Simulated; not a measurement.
**Two runs on NiO**

System: NiO (P6₃/mmc, 4 atoms in the cell).
Method of run A: DFT PBE+U, scalar-relativistic, plane waves, PAW, Ueff = 6.2 eV on Ni d, spin-polarised.

The structure was built on a prototype by a generator; it need not be a known phase. Text and figures count atoms from 1; the logs count them from 0 in places.

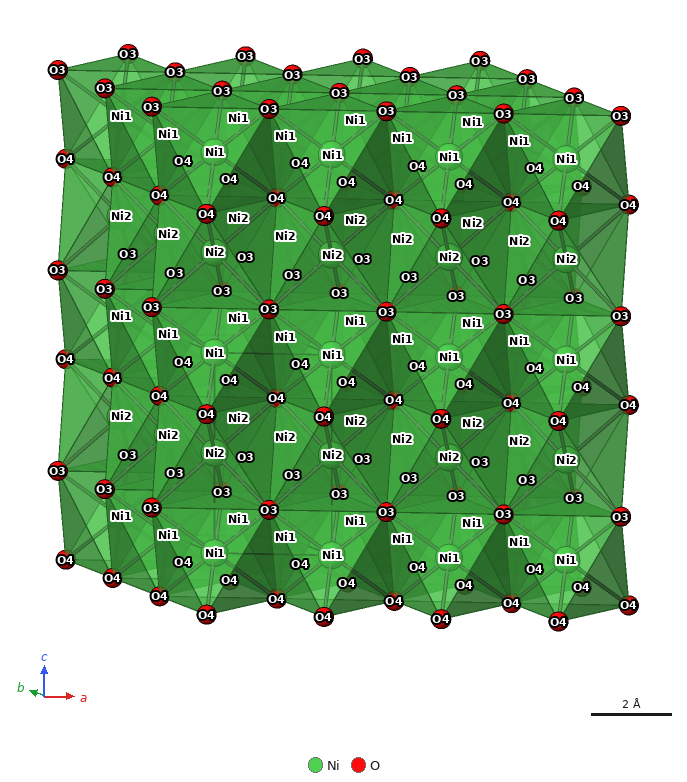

Fig. 1: The structure (polyhedral view of the cell of the calculation, repeated 3 × 2 × 2, seen slightly off an axis; polyhedra are completed across the faces of the cell; atoms are numbered from 1 in the order of the input). An atom can appear more than once, as a periodic image.

## Input, run A
```yaml
crystal:
  lattice:
    - [2.9727185427, 0.0, 0.0]
    - [-1.4863592714, 2.5744497763, 0.0]
    - [0.0, 0.0, 5.1208238404]
  atoms:
    - { symbol: Ni, position: [0.0, 0.0, 0.0], spin: 1.9 }
    - { symbol: Ni, position: [0.0, 0.0, 0.5], spin: 1.9 }
    - { symbol: O, position: [0.3333333333, 0.6666666667, 0.25] }
    - { symbol: O, position: [0.6666666667, 0.3333333333, 0.75] }
basis:
  ecutwfc: 420
  ecutrho_ratio: 4
kpoints:
  mp_grid: { grid: [6, 6, 4] }
hamiltonian:
  xc: pbe
  hubbard: { sites: [{ species: Ni, l: d, u_eff: 6.2 }] }
scf:
  occupations: { method: gaussian, width: 0.05 }
  lower_state_search: "off"
output:
  forces: true
  stress: true
  eigenvalues: true
  populations: true
  hubbard: { sites: [{ species: Ni, l: d }] }
magnetization:
  spin_polarized: true
checkpoint:
  read: start.run
  write: ck
  compress: false
  write_wavefunctions: false
  write_every: 100000
```

Command:
```bash
dft run input.yaml --threads 2 --pin off --max-ram 2662MiB --backend cpu --events-out ev --progress --plain --runs-dir out
```

Hardware: 2 threads of Arm Neoverse V1, 24 GiB of memory available, shared host.

## Output, shortened to warnings, some set-up lines, iterations and results (run A)
```
Warning: checkpoint.read: spin seed differs: saved 46d38263c2ea…, current 93e2f825622a…; the loaded state replaces the seed-built initial guess (but the starting_ns of a DFT+U solve that opens without the state's occupation matrices), so the run may converge into the producing seed's basin, or, where the symmetry group that follows from this deck's starting moments and starting_ns does not hold …
Basis set: ecut = 420 eV, 749 PW (Γ), exchange–correlation on 40×40×72 points (8 copies of the dense FFT grid, shifted against one another)
Symmetry: 24 space group operations
k-points: 21 of 144
Initial density: read from a saved state, or passed on in memory by an earlier SCF of this step, an earlier step, the calling program or the single point that the run made first
[...]
SCF iter   1: F=—  HF=-12809.191092 eV  |F-HF|=—  |Δ(HF+E_count)|=         —  Δρ=3.59e-5 (↑3.59e-5 ↓1.25e-5)  dr2=7.42e-7  dr2_m=5.24e-8  M=4.000 μB ∫|m|=4.019 μB  β_m=0.30  …
SCF iter   2: F=—  HF=-12809.191092 eV  |F-HF|=—  |Δ(HF+E_count)|=   1.11e-7  Δρ=2.21e-5 (↑2.21e-5 ↓9.91e-6)  dr2=1.60e-7  dr2_m=4.23e-8  M=4.000 μB ∫|m|=4.019 μB  β_m=0.44  …
SCF iter   3: F=-12809.191092 eV  HF=-12809.191092 eV  |F-HF|=1.72e-8  |Δ(HF+E_count)|=   2.48e-8  Δρ=9.09e-6 (↑9.09e-6 ↓8.50e-6)  dr2=2.11e-8  dr2_m=1.62e-8  M=4.000 μB …
SCF 1 converged in 3 iterations: F = -12809.191092 eV  dr2 = 2.11e-8
SCF converged after 3 iterations
Magnetization: 4.0000 μB (26.0000 up, 22.0000 down)
Absolute magnetization: 4.0153 μB (∫|ρ↑−ρ↓|, with the PAW one-centre terms)
Spin contamination: 0.0030 ħ² per cell (⟨S²⟩ above its minimum at these occupations)
Per-site moments (μB) at R_I (Å): [(1.7244574374061235, 0.883232963049382), (1.7244574374061237, 0.883232963049382), (0.21135949638404214, 0.883232963049382), (0.21135949638404217, 0.883232963049382)]
Free energy (F): -12809.191092 eV
Harris-Foulkes:  -12809.191092 eV  (|F-HF|=1.72e-8)
Internal energy: -12809.191092 eV  (E = F + TS)
E sigma→0 (E₀):  -12809.191092 eV
Fermi energy:    13.128827 eV
--- Per-component energies (eV) ---
  E_band       = -783.297071
  E_kinetic    = 895.672566
  E_local      = -8319.022497  (includes V_loc(G=0)·N_el)
  E_nonlocal   = 1378.442546
  E_hartree    = 3414.923496
  E_xc         = -311.082177
  E_vxc        = -398.880926  (∫ρ·V_xc dr)
  E_hubbard    = 1.551384  (on-site DFT+U / exact-exchange correction)
  E_vhub       = -48.019551  (the Hubbard potential's part of the band-sum identity)
  E_paw        = -3577.234369  (= ΣΔE_a)
  E_vpaw       = -1121.335020  (= ΣTr[D̂ρ^β])
  E_aug_tail   = 0.005478  (compensation charges beyond the density's cutoff)
  E_ewald      = -6292.447519
  E_smearing   = -0.000000  (= −TS)
  E_closure    = 0.000000  (closes the sum)
  Σ components = -12809.191092   (vs F -12809.191092, Δ=0.00e0)
--- Forces (eV/Å), atoms counted from 1 ---
  atom   1  Ni     0.00000000     0.00000000     0.00000000
  atom   2  Ni    -0.00000000     0.00000000     0.00000000
  atom   3  O      0.00000000     0.00000000     0.00000000
  atom   4  O      0.00000000    -0.00000000     0.00000000
  max |Σ_I F_I| component: 4.63e-18 eV/Å
--- Stress (GPa, compression-positive) ---
       -0.025235      -0.000000       0.000000
       -0.000000      -0.025235       0.000000
        0.000000       0.000000       0.021435
  P = ⅓ Tr σ = -0.0097 GPa (-0.097 kbar)
Occupation matrices written to [file]
--- Löwdin populations: 4 sites ---
  site symbol       q [e]    m [muB]
     0     Ni     16.7935     1.7259
     1     Ni     16.7935     1.7259
     2      O      7.0775     0.2710
     3      O      7.0775     0.2710
  spilling = 0.005371 (of n_electrons = 48.000000)
--- Occupation matrices: 2 shells (run DFT+U table (all-electron-ortho-atomic); ε = 4.07e-3) ---
  Ni0 d_3D: site group D3d (-3m)
  Ni0 d_3D up     Tr n = 4.9909  λ = 0.997 0.998 0.998 0.999 0.999  [5× z2 0.20 Eg(0.80)]
  Ni0 d_3D dn     Tr n = 3.2547  λ = 0.133 0.133 0.996 0.997 0.997  [2× xz 0.34 Eg(1.00) | 3× z2 0.33 Eg(0.67)]
  Ni1 d_3D: site group D3d (-3m)
  Ni1 d_3D up     Tr n = 4.9909  λ = 0.997 0.998 0.998 0.999 0.999  [5× z2 0.20 Eg(0.80)]
[...]
```

For run B the input was changed thus:
```diff
-    - { symbol: Ni, position: [0.0, 0.0, 0.0], spin: 1.9 }
-    - { symbol: Ni, position: [0.0, 0.0, 0.5], spin: 1.9 }
+    - { symbol: Ni, position: [0.0, 0.0, 0.0], spin: -1.85 }
+    - { symbol: Ni, position: [0.0, 0.0, 0.5], spin: 1.85 }
-  mp_grid: { grid: [6, 6, 4] }
+  mp_grid: { grid: [10, 10, 6] }
```

Predict how the results change.

With the same functional and potentials, run B lies 35.2 meV per atom lower (other lines of the input change too). The gap on the mesh goes from 1.85 to 2.51 eV. The net moment of the cell goes from 4.00 to 0.00 μB. The pressure goes from −0.01 to −1.66 GPa. The irreducible k-points go from 21 to 72. On the same kind of shared host run B took about 2.6 times as long.

## Output, shortened to warnings, some set-up lines, iterations and results (run B)
```
Warning: checkpoint.read: spin seed differs: saved fc1a574109ef…, current 4d4542124cdb…; the loaded state replaces the seed-built initial guess (but the starting_ns of a DFT+U solve that opens without the state's occupation matrices), so the run may converge into the producing seed's basin, or, where the symmetry group that follows from this deck's starting moments and starting_ns does not hold …
Basis set: ecut = 420 eV, 749 PW (Γ), exchange–correlation on 40×40×72 points (8 copies of the dense FFT grid, shifted against one another)
Symmetry: 12 space group operations
k-points: 72 of 600
Initial density: read from a saved state, or passed on in memory by an earlier SCF of this step, an earlier step, the calling program or the single point that the run made first
[...]
SCF iter   1: F=—  HF=-12809.331792 eV  |F-HF|=—  |Δ(HF+E_count)|=         —  Δρ=2.93e-5 (↑2.93e-5 ↓2.86e-5)  dr2=1.02e-6  dr2_m=3.68e-8  M=0.000 μB ∫|m|=3.604 μB  β_m=0.30  …
SCF iter   2: F=—  HF=-12809.331792 eV  |F-HF|=—  |Δ(HF+E_count)|=   1.73e-7  Δρ=1.41e-5 (↑1.41e-5 ↓1.41e-5)  dr2=1.58e-7  dr2_m=9.28e-9  M=0.000 μB ∫|m|=3.604 μB  β_m=0.38  …
SCF iter   3: F=-12809.331792 eV  HF=-12809.331792 eV  |F-HF|=5.30e-9  |Δ(HF+E_count)|=   7.78e-9  Δρ=8.09e-6 (↑8.09e-6 ↓8.09e-6)  dr2=3.46e-8  dr2_m=3.72e-9  M=0.000 μB …
SCF 1 converged in 3 iterations: F = -12809.331792 eV  dr2 = 3.46e-8
SCF converged after 3 iterations
Magnetization: 0.0000 μB (24.0000 up, 24.0000 down)
Absolute magnetization: 3.6011 μB (∫|ρ↑−ρ↓|, with the PAW one-centre terms)
Spin contamination: 1.9371 ħ² per cell (⟨S²⟩ above its minimum at these occupations)
Per-site moments (μB) at R_I (Å): [(-1.678148321666885, 0.8832329630493818), (1.6781483226600182, 0.8832329630493818), (2.4038742972702817e-9, 0.8832329630493818), (2.4038741757835224e-9, 0.883232963049382)]
Free energy (F): -12809.331792 eV
Harris-Foulkes:  -12809.331792 eV  (|F-HF|=5.30e-9)
Internal energy: -12809.331792 eV  (E = F + TS)
E sigma→0 (E₀):  -12809.331792 eV
Fermi energy:    12.972864 eV
--- Per-component energies (eV) ---
  E_band       = -780.797515
  E_kinetic    = 896.163340
  E_local      = -8323.404601  (includes V_loc(G=0)·N_el)
  E_nonlocal   = 1379.292411
  E_hartree    = 3418.607625
  E_xc         = -311.070050
  E_vxc        = -398.861988  (∫ρ·V_xc dr)
  E_hubbard    = 1.717707  (on-site DFT+U / exact-exchange correction)
  E_vhub       = -47.856306  (the Hubbard potential's part of the band-sum identity)
  E_paw        = -3578.196165  (= ΣΔE_a)
  E_vpaw       = -1123.355150  (= ΣTr[D̂ρ^β])
  E_aug_tail   = 0.005460  (compensation charges beyond the density's cutoff)
  E_ewald      = -6292.447519
  E_smearing   = -0.000000  (= −TS)
  E_closure    = -0.000000  (closes the sum)
  Σ components = -12809.331792   (vs F -12809.331792, Δ=0.00e0)
--- Forces (eV/Å), atoms counted from 1 ---
  atom   1  Ni     0.00000000     0.00000000     0.00000000
  atom   2  Ni    -0.00000000     0.00000000     0.00000000
  atom   3  O     -0.00000000     0.00000000    -0.00000004
  atom   4  O     -0.00000000    -0.00000000     0.00000004
  max |Σ_I F_I| component: 1.39e-17 eV/Å
--- Stress (GPa, compression-positive) ---
       -1.804380       0.000000       0.000000
        0.000000      -1.804380      -0.000000
        0.000000      -0.000000      -1.379188
  P = ⅓ Tr σ = -1.6626 GPa (-16.626 kbar)
Occupation matrices written to [file]
--- Löwdin populations: 4 sites ---
  site symbol       q [e]    m [muB]
     0     Ni     16.8164    -1.6759
     1     Ni     16.8164     1.6759
     2      O      7.0579    -0.0000
     3      O      7.0579    -0.0000
  spilling = 0.005236 (of n_electrons = 48.000000)
--- Occupation matrices: 2 shells (run DFT+U table (all-electron-ortho-atomic); ε = 5.85e-3) ---
  Ni0 d_3D: site group D3d (-3m)
  Ni0 d_3D up     Tr n = 3.2872  λ = 0.149 0.149 0.995 0.997 0.997  [2× xz 0.34 Eg(1.00) | 3× z2 0.33 Eg(0.67)]
  Ni0 d_3D dn     Tr n = 4.9857  λ = 0.996 0.996 0.997 0.998 0.998  [5× z2 0.20 Eg(0.80)]
  Ni1 d_3D: site group D3d (-3m)
  Ni1 d_3D up     Tr n = 4.9857  λ = 0.996 0.996 0.997 0.998 0.998  [5× z2 0.20 Eg(0.80)]
[...]
```

## The two runs side by side

```tsv
quantity	run A	run B
outcome	converged	converged
free energy per atom (eV)	−3202.2978	−3202.3329
gap on the mesh (eV)	1.85	2.51
net moment of the cell (μB)	4.00	0.00
absolute moment of the cell (μB)	4.02	3.60
pressure (GPa)	−0.01	−1.66
largest force (eV/Å)	0.000	0.000
irreducible k-points	21	72
plane waves at Γ	749	749
wall time (shared host)	2.2 s	5.6 s
```

For both runs: Warnings: no lower state was ruled out.
